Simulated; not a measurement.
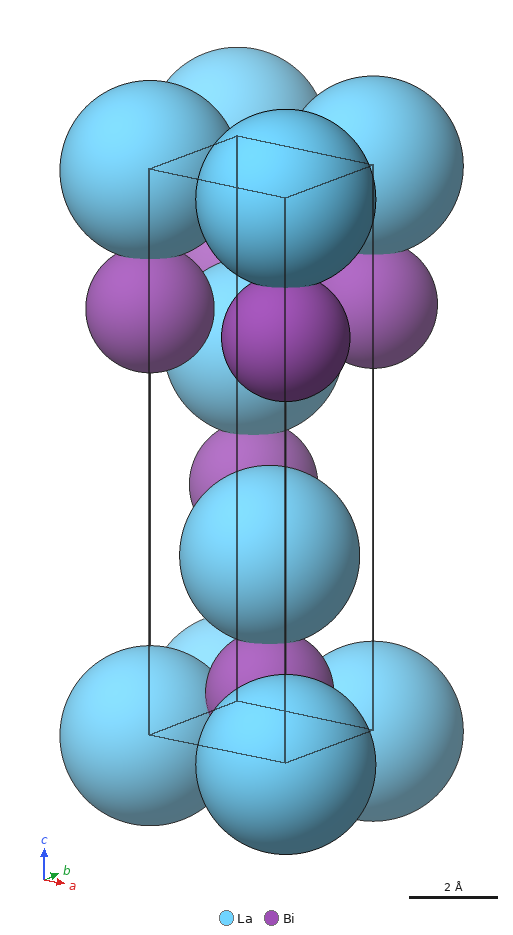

Crystal structure, space-filling style, seen slightly off an axis. The wireframe shows the conventional unit cell.

LaBi, space group R3m (No. 160), a = 5.145 Å, b = 5.145 Å, c = 13.094 Å, α = 90.00°, β = 90.00°, γ = 120.00°. The structure comes from a structure type filled with these elements by a generator (whether the compound takes this form wasn't checked). The cell was then strained or its atoms displaced on purpose. It was the input of a calculation with the program.

This one geometry was computed with an electronic-structure code (DFT, plane waves, PAW) at three levels of theory: HSE06, r2SCAN and PBE. It was relaxed with r2SCAN and then strained.

Q: How does the band gap change with the level of theory?

A: PBE: a gap of 1.21 eV, indirect; r2SCAN: a gap of 1.44 eV, indirect; HSE06: a gap of 1.69 eV, indirect.

Q: Collect the results in a table.

A:
| level | cutoff (eV) | k-mesh of the run's cell | gap (eV) | pressure (GPa) |
| --- | --- | --- | --- | --- |
| HSE06 | 420 | 4×4×4 | 1.69 | 0.1 |
| r2SCAN | 500 | 6×6×6 | 1.44 | 0.2 |
| PBE | 420 | 6×6×6 | 1.21 | 0.4 |

Gaps are taken on the k-mesh or band path of each run.

Wall-clock times with 2 atoms in the input: PBE single point, 2.2 s; r2SCAN single point, 5.7 s; HSE06 single point, 44 s. They ran on 4 threads (processor not recorded). The times give a sense of scale, and aren't a controlled comparison. The program was a development build.
